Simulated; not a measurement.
System: InGa₃P₄.

```cif
data_structure
_symmetry_space_group_name_H-M 'P 1'
_symmetry_Int_Tables_number 1
_cell_length_a 5.5491
_cell_length_b 5.5491
_cell_length_c 5.5491
_cell_angle_alpha 90.000
_cell_angle_beta 90.000
_cell_angle_gamma 90.000
_cell_volume 170.87
loop_
_atom_site_label
_atom_site_type_symbol
_atom_site_fract_x
_atom_site_fract_y
_atom_site_fract_z
_atom_site_occupancy
In1 In 0.50000 0.50000 0.50000 1
Ga1 Ga 0.00000 0.00000 0.50000 1
Ga2 Ga 0.00000 0.50000 0.00000 1
Ga3 Ga 0.50000 0.00000 0.00000 1
P1 P 0.76018 0.76018 0.76018 1
P2 P 0.23982 0.23982 0.76018 1
P3 P 0.23982 0.76018 0.23982 1
P4 P 0.76018 0.23982 0.23982 1
```

Space group P-43m; a generated structure, not necessarily the stable one.

All numbers below come from an electronic-structure code, DFT PBEsol, scalar-relativistic, plane waves, PAW.

What can the converged valence pseudo-density and electron localisation function tell about the bonding?

Answer. Ga–P (2.37 Å): ρ at the midpoint is about 0.53 e/Å³; the ELF peaks at about 0.90 in the valence shell of P, 0.9 Å from its nucleus, and is about 0.75 at the midpoint.
In–P (2.50 Å): the density is about 0.49 e/Å³ at the midpoint; the ELF peaks at about 0.90 in the valence shell of P, 0.8 Å from its nucleus, and is about 0.55 at the midpoint.

Metal or insulator at this level of theory?

Answer. It is gapped, with a Kohn–Sham gap of 1.2 eV at the computed k-points (the band edges may lie off the mesh, which would make the gap smaller).

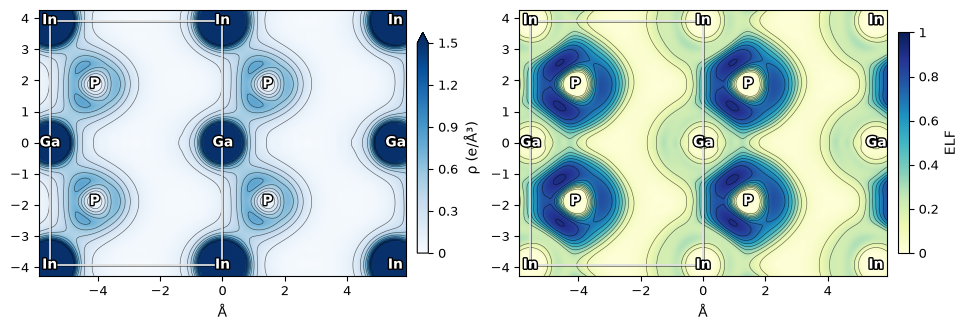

Computed valence pseudo-density and electron localisation function on the (011̄) plane of the conventional cell, in this order. 

Core electrons are frozen (PAW), and the valence fields are smoothed inside the atomic spheres.

Run time: the PBEsol cell relaxation behind this (8 atoms in its input) took 48 s of wall time on 2 threads of Arm Neoverse V1, with a peak memory of 0.48 GiB. The command was `dft run input.yaml --threads 2 --pin off --max-ram 5120MiB --backend cpu --events-out ev --progress --plain --runs-dir out`. The host was shared with other jobs. The program was a development build.
